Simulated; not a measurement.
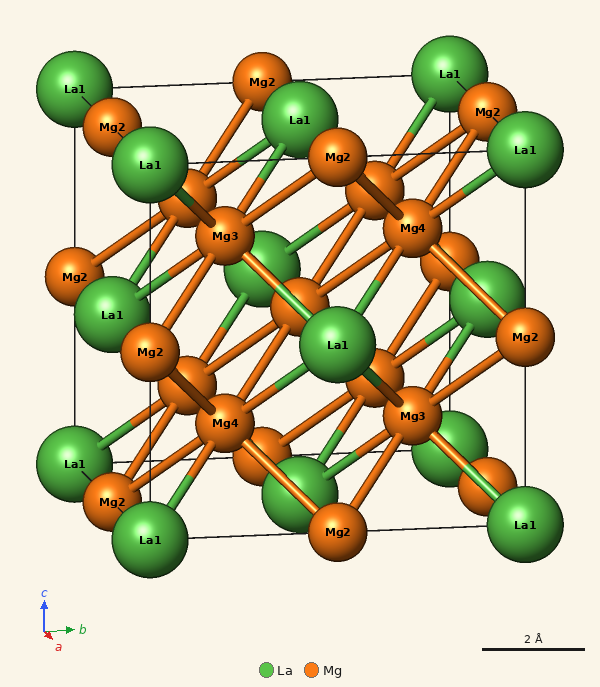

This is a crystal of LaMg3 (built on the BiF3 type). A ball-and-stick model of the conventional cell (4 times the calculation's cell), seen slightly off an axis. Lengths and directions refer to the drawn axes.

All numbers below come from DFT PBE, scalar-relativistic, plane waves, PAW. Set-up: plane-wave cutoff 420 eV; k-point mesh 8 × 8 × 8; occupations gaussian; smearing width 0.05 eV; no spin polarisation.

The variant: The cell is strained by +0.9 % along [1 0 1], −0.1 % along b, −1.1 % along [1 0 −1] (volume −0.4 %), the atoms keeping their fractional coordinates. No relaxation follows.

Input file:
```yaml
crystal:
  lattice:
    - [0.0375392696, 3.7539269637, 3.7539269637]
    - [3.7914662333, 0.0, 3.7914662333]
    - [3.7539269637, 3.7539269637, 0.0375392696]
  atoms:
    - { symbol: La, position: [0.0, 0.0, 0.0] }
    - { symbol: Mg, position: [0.5, 0.5, 0.5] }
    - { symbol: Mg, position: [0.25, 0.25, 0.25] }
    - { symbol: Mg, position: [0.75, 0.75, 0.75] }
basis:
  ecutwfc: 420
  ecutrho_ratio: 4
kpoints:
  mp_grid: { grid: [8, 8, 8] }
hamiltonian:
  xc: pbe
scf:
  occupations: { method: gaussian, width: 0.05 }
output:
  forces: true
  stress: true
  eigenvalues: true
```

Run as
```bash
dft run input.yaml --threads 2 --pin off --max-ram 2662MiB --backend cpu --events-out ev --progress --plain --runs-dir out
```

What is the effect?

Near-neighbour distances before and after: Mg–Mg 3.255 → 3.229 to 3.273 Å, La–Mg 3.255 → 3.229 to 3.273 Å. The space group (tolerance 0.01 Å) goes from Fm-3m (No. 225) to Immm (No. 71). Energy change: +1.4 meV per atom. Pressure: −0.1 GPa before, 0.0 GPa after. The principal stresses (compression positive) are 0.9 GPa along [1 0 −1], −0.8 GPa along [1 0 1], none along the third axis. The largest forces, 0.062 eV/Å, act on Mg3 and Mg4; on Mg4 it points along +b.

Cost: of two timed runs behind this (PBE single point; inputs of 4 atoms), the shorter took 2.9 s of wall time and the longer 7 s, on 2 threads of Intel Xeon Platinum 8259CL (Skylake/Cascade Lake). The hosts were shared, and the program was a development build.
